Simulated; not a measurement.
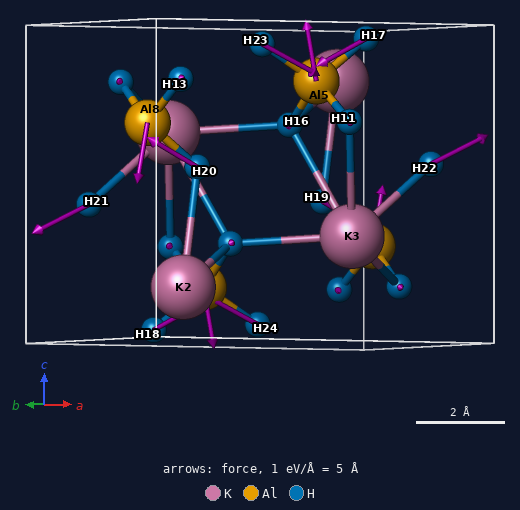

Starting geometry of solid KAlH$_{4}$ (a generated structure, set up in Pnma) with the computed forces as purple arrows. Style: ball-and-stick. Shown: the cell of the calculation, from a free direction.

Level of theory: DFT, PBE, plane-wave PAW, default files, scalar-relativistic. (plane-wave cutoff 420 eV; k-point mesh 3 × 5 × 4; occupations fermi dirac; smearing width 0.02 eV; no spin polarisation; atoms relaxed in a fixed cell; force threshold 0.02 eV/Å; at most 60 steps)

> Is this structure relaxed? If not, where do the atoms go?

It isn't relaxed: the largest force vector, on H atoms, is 0.34 eV/Å. The final displacements follow the starting forces only in part (cosine between the two patterns 0.37). Over 5 accepted moves (6 points after the start) the energy falls by 2.0 meV per atom. Largest force component: 0.31 eV/Å at the start, 0.017 eV/Å at the end. 1 step only repeated the SCF at the same geometry. The largest moves, 0.095 Å, are those of H atoms. By element the largest moves are H 0.095 Å, K 0.029 Å, Al 0.028 Å. The cell doesn't change. Near-neighbour distances that change, for instance: Al–H 1.663 → 1.629 Å, H–K 2.776 → 2.759 Å, H–K 3.008 → 2.991 Å, H–K 2.783 → 2.794 Å. Bond angles that change, for instance: K–H–Al 118.8° → 123.3°, H–K–H 120.7° → 123.8°, K–H–Al 171.0° → 168.6°. The space group stays Pnma (No. 62). Cost: 2 min on 1 thread of Arm Neoverse V1, on a shared host, peak memory 0.68 GiB.
